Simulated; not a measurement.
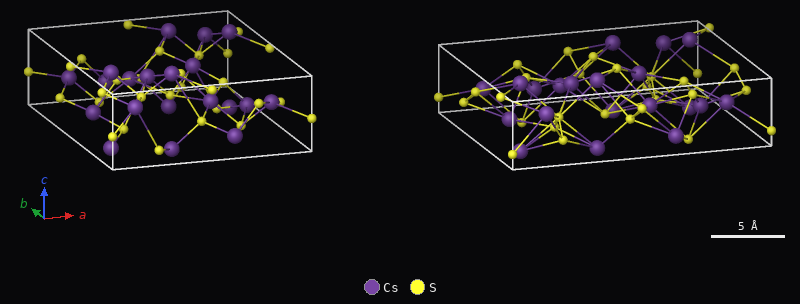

Two geometries of a crystal of Cs2S3 (built on the Au2O3-43 type type), drawn at one scale. One is the start of a relaxation, the other its converged end. A ball-and-stick model of the conventional cell (4 times the calculation's cell), seen slightly off an axis. Lengths and directions refer to the drawn axes.

The calculation used DFT, PBEsol, plane waves, PAW. Set-up: plane-wave cutoff 420 eV; k-point mesh 4 × 4 × 4; occupations fermi dirac; smearing width 0.03 eV; no spin polarisation; cell and atoms relaxed; force threshold 0.01 eV/Å; at most 120 steps.

Which one is relaxed?

The right one is the relaxed one. The largest moves relative to the cell, 1.24 Å, are those of S atoms. By element the largest moves are S 1.24 Å, Cs 0.26 Å. The drawn cell changes as follows: a 14.585 → 18.942 Å (+29.9 %), b 17.826 → 15.679 Å (−12.0 %), c 5.413 → 4.866 Å (−10.1 %); the volume changes by +2.7 %. Among the contacts that change: S–S 4.290 → 2.090 Å, Cs–S 4.444 → 3.429 Å, Cs–S 2.718 → 3.704 Å, Cs–S 2.789 → 3.587 Å. New near contacts form: Cs–S (4.44 → 3.43 Å), S–S (4.29 → 2.09 Å). Bond angles that change, for instance: Cs–S–Cs 112.4° → 73.0°, S–Cs–S 64.8° → 103.9°, S–Cs–S 174.5° → 148.3°. The space group stays Fdd2 (No. 43). After 14 accepted moves (16 points after the start) the energy has fallen by 1460 meV per atom. The largest force component goes from 1.4 to 0.0065 eV/Å. The pressure goes from 4.88 to 0.00 GPa. The SCF was repeated twice at an unchanged geometry on a basis and grid sized afresh for the cell, which shifted the energy by 4.8 meV per atom at most. Cost: 2.6 min on 4 threads of Arm Neoverse V1 (shared host), peak memory 0.82 GiB.
